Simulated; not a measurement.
System: BeSiP₂, space group I-42d (No. 122) (cell built by us, not taken from a database).

Input of the run:
```
crystal:
  lattice:
    - [-2.5583874807, 2.5583874807, 5.0995656429]
    - [2.5583874807, -2.5583874807, 5.0995656429]
    - [2.5583874807, 2.5583874807, -5.0995656429]
  atoms:
    - { symbol: Be, position: [0.0, 0.0, 0.0] }
    - { symbol: P, position: [0.375, 0.3616116613, 0.4866116613] }
    - { symbol: Be, position: [0.75, 0.25, 0.5] }
    - { symbol: P, position: [0.1116116613, 0.625, -0.0133883387] }
    - { symbol: Si, position: [0.5, 0.5, 0.0] }
    - { symbol: P, position: [0.875, 0.8883883387, 0.5133883387] }
    - { symbol: Si, position: [0.25, 0.75, 0.5] }
    - { symbol: P, position: [0.6383883387, 0.125, 0.0133883387] }
kpoints:
  mp_grid: { grid: [6, 6, 6] }
hamiltonian:
  xc: r2scan
scf:
  occupations: { method: fixed }
dielectric: {}
```

Method: Born effective charges by linear response at the zone centre, in units of the proton charge, Cartesian axes of the given cell; DFT, r2SCAN, plane waves, PAW. Level: r2SCAN, no spin polarisation.

```json
{"setting": "periodic directions", "value": "3"}
{"setting": "potentials", "value": "PAW"}
{"setting": "wave cutoff", "value": "500 eV"}
{"setting": "k mesh", "value": "6×6×6"}
```

Describe the result: the mean Born effective charge of each atom. The cases: Be 1; P 1; Be 2; P 2; Si 1; P 3; Si 2; P 4.

Si 1 and Si 2 share the largest size, 2.02 e, and the charges add up to 0.00 e. Si 1 and Si 2 are equally anisotropic; for Si 1: its diagonal components run from 1.95 to 2.15 e.

| atom | mean Born effective charge (e) | Born charge xx (e) | Born charge zz (e) |
| --- | --- | --- | --- |
| Be 1 | 1.10 | 1.123 | 1.042 |
| P 1 | −1.56 | −1.453 | −1.598 |
| Be 2 | 1.10 | 1.123 | 1.042 |
| P 2 | −1.56 | −1.615 | −1.598 |
| Si 1 | 2.02 | 1.945 | 2.155 |
| P 3 | −1.56 | −1.453 | −1.598 |
| Si 2 | 2.02 | 1.945 | 2.155 |
| P 4 | −1.56 | −1.615 | −1.598 |

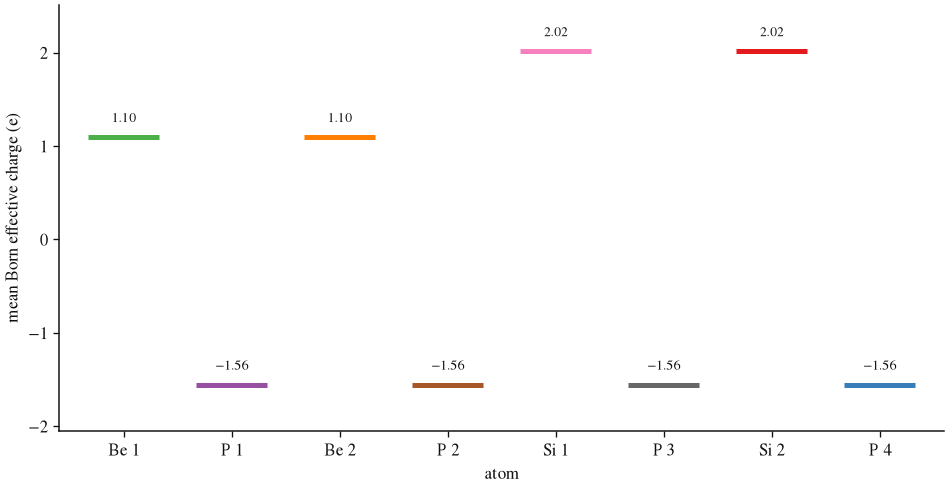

Limits of the calculation: empty bands loosely converged; reference bands not vouched for.
